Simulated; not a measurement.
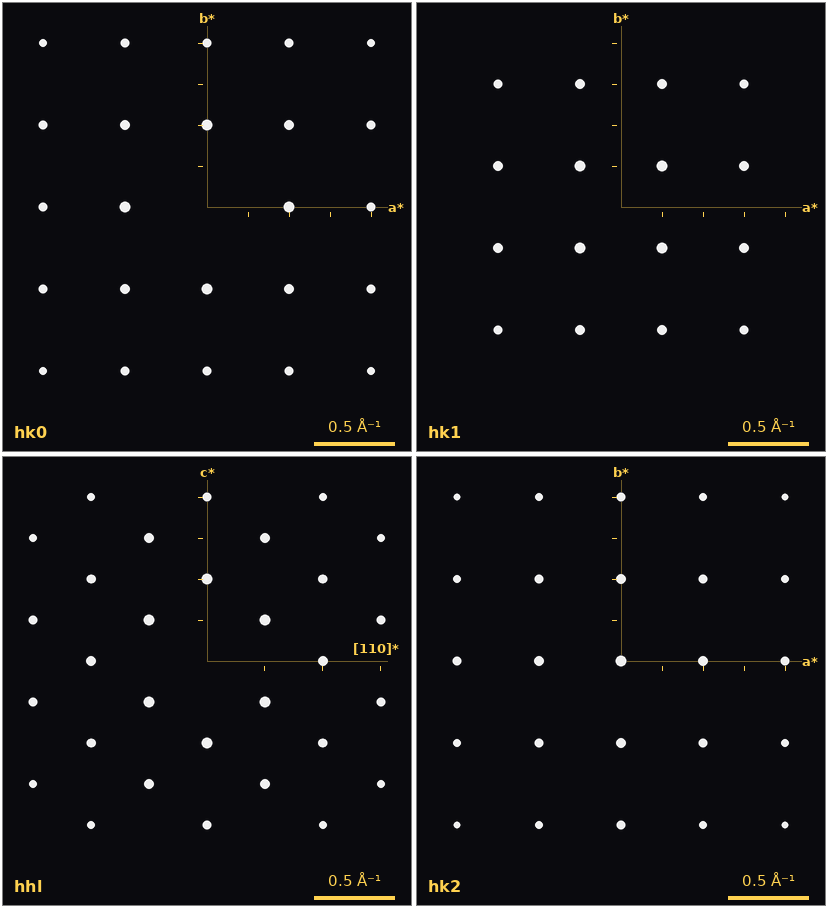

Simulated precession-type sections (X-rays; kinematic intensities, B = 0.5 Å²). The ticks mark integer indices of the conventional cell.

The compound is Re. Structure: the geometry relaxed with DFT PBEsol, scalar-relativistic, plane waves, PAW; the starting structure was generated, so it need not be a known form of this composition.

> Read the reciprocal cell and give the direct cell.

a* = 0.258, b* = 0.258, c* = 0.258 Å⁻¹; the cell is cubic with a = 3.88 Å.

> Which reflection conditions do the layers show?

Reflections are present only under these conditions. hkl: h + k = 2n, h + l = 2n; hk0: h = 2n, k = 2n; hhl: h + l = 2n; h00: h = 2n. The lattice is face-centred (F).

> Which space groups fit?

The intensities have Laue symmetry m-3m (the hk0 layer shows 4mm, hk1 shows 4mm). With these conditions the candidates are F432 (No. 209), F-43m (No. 216), Fm-3m (No. 225). Diffraction geometry alone does not choose among them; the structure has Fm-3m.

Run time: the PBEsol cell relaxation behind this took 9.2 s on one thread (processor not recorded). The program was a development build.
